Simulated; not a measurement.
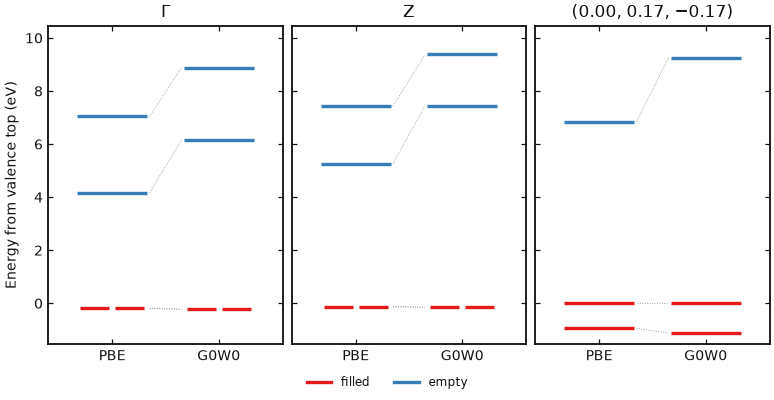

Levels at Γ, Z and (0.00, 0.17, −0.17) in PBE and in G0W0, each set counted from its own valence top. Only the states that were corrected are drawn, so degenerate partners can be missing. In reduced coordinates of the cell that was run, Z is (0.5, 0.5, 0.5).

System: LiGaO2, space group R-3m (No. 166), 4 atoms in the primitive cell, relaxed with r2SCAN; a = 2.908 Å, c = 14.407 Å (hexagonal axes). Starting point: PBE, built-in PAW set, no spin polarisation, no spin-orbit coupling, 6×6×6 k mesh, 420 eV cutoff, fixed occupations. Many-body step: G0W0 with empty bands 104, screening cutoff 120 eV and frequency treatment contour deformation.

**By how much does the gap open?**

Over the k points that were corrected, the smallest gap goes from 4.17 eV in PBE ((0.00, 0.17, −0.17) to Γ) to 6.15 eV in G0W0 ((0.00, 0.17, −0.17) to Γ), a change of +1.98 eV (+48 %).

**What are the quasiparticle weights at the band edges?**

The quasiparticle weight (renormalisation factor) lies between 0.78 and 0.83 for the top filled and first empty levels.

**Is the correction a rigid shift of the empty levels?**

Counted from the valence top, the lowest empty level moves by +1.98 eV at Γ, +2.18 eV at Z and +2.40 eV at (0.00, 0.17, −0.17); over the 27 points that were corrected the shifts run from +1.98 to +2.60 eV: a spread of 0.62 eV on a mean of 2.34 eV, so one scissor shift doesn't describe this level. The top filled level also moves against the valence top, by −0.16 eV at (0.17, −0.50, −0.17).

| k point | PBE direct gap (eV) | G0W0 direct gap (eV) |
| --- | --- | --- |
| Γ | 4.36 | 6.37 |
| Z | 5.39 | 7.59 |
| (0.00, 0.17, −0.17) | 6.85 | 9.25 |

The k mesh is coarse (spacing up to 0.42 Å⁻¹), so the values aren't converged. The filled d shell of Ga makes such GW gaps lie low. The cell was built by a generator and needn't be a form met in nature. Bands, cutoffs and mesh are finite, so these values aren't at the basis limit.

Time and hardware: the run behind this (4 atoms in its input) took 6.6 min of wall time on 2 threads of Arm Neoverse N1. The command was `dft run input.yaml --threads 2 --pin off --max-ram 2211MiB --backend cpu --events-out ev --progress --plain --runs-dir out`. The host was shared with other jobs. The program was a development build.
